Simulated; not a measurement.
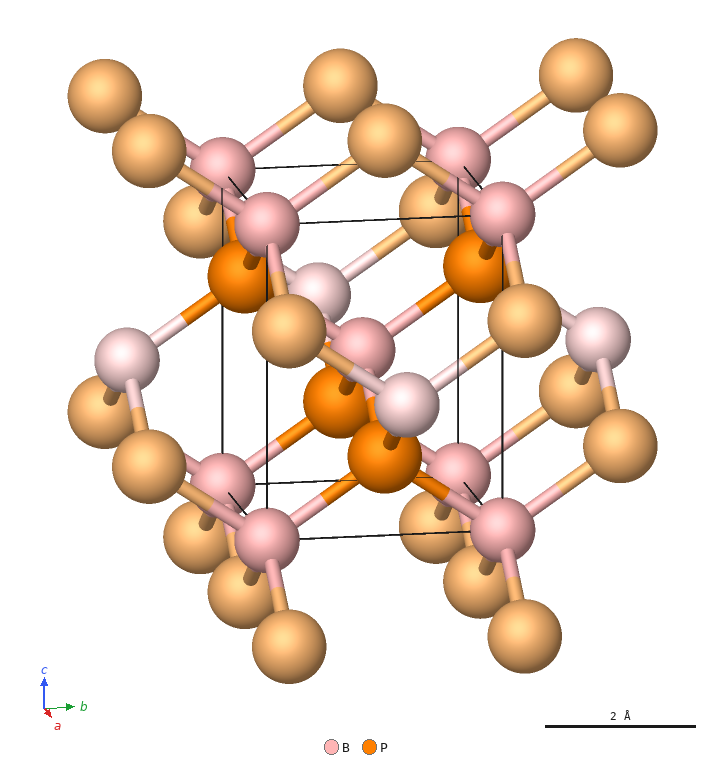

We look at a ball-and-stick model of the crystal slightly off an axis. Atoms at the boundary of the conventional unit cell (the box) are drawn once for each face, edge or corner they touch. The bonded neighbours beyond the faces are included, in fainter colours.

BP, space group I-4m2 (No. 119), a = 3.208 Å, b = 3.208 Å, c = 4.344 Å, α = 90.00°, β = 90.00°, γ = 90.00°. The cell started as a structure type filled with these elements by a generator (whether the compound takes this form wasn't checked). The cell was then strained or its atoms displaced on purpose. A calculation with the program used it as input.

This one geometry was computed with an electronic-structure code (DFT, plane waves, PAW) at three levels of theory: r2SCAN, HSE06 and PBE. It was relaxed with r2SCAN and then strained.

Which level gives the highest pressure at this volume, and what does that say about its equilibrium volume?

Answer. Highest: PBE (9.1 GPa), which points to the largest equilibrium volume. Lowest, with the smallest volume: HSE06 (6.6 GPa). Levels within 0.5 GPa of each other can't be told apart.

How does the band gap change with the level of theory?

Answer. PBE: a gap of 0.52 eV, indirect; r2SCAN: a gap of 0.66 eV, indirect; HSE06: a gap of 1.22 eV, indirect.

Collect the results in a table.

Answer.
| level | cutoff (eV) | k-mesh of the run's cell | gap (eV) | pressure (GPa) |
| --- | --- | --- | --- | --- |
| r2SCAN | 500 | 10×10×10 | 0.66 | 7.9 |
| HSE06 | 420 | 6×6×6 | 1.22 | 6.6 |
| PBE | 420 | 10×10×10 | 0.52 | 9.1 |

Gaps are taken on the k-mesh, the band path or extra points of each run.

Wall-clock times with 2 atoms in the input: PBE single point, 1.1 s; r2SCAN single point, 2 s; HSE06 single point, 12 s. They ran on 4 threads (processor not recorded). Launch command: `dft run input.yaml --threads 4 --pin off --max-ram 3686MiB --backend cpu --events-out ev --progress --plain --runs-dir out`. Each time covers all that its run computed. The program was a development build.
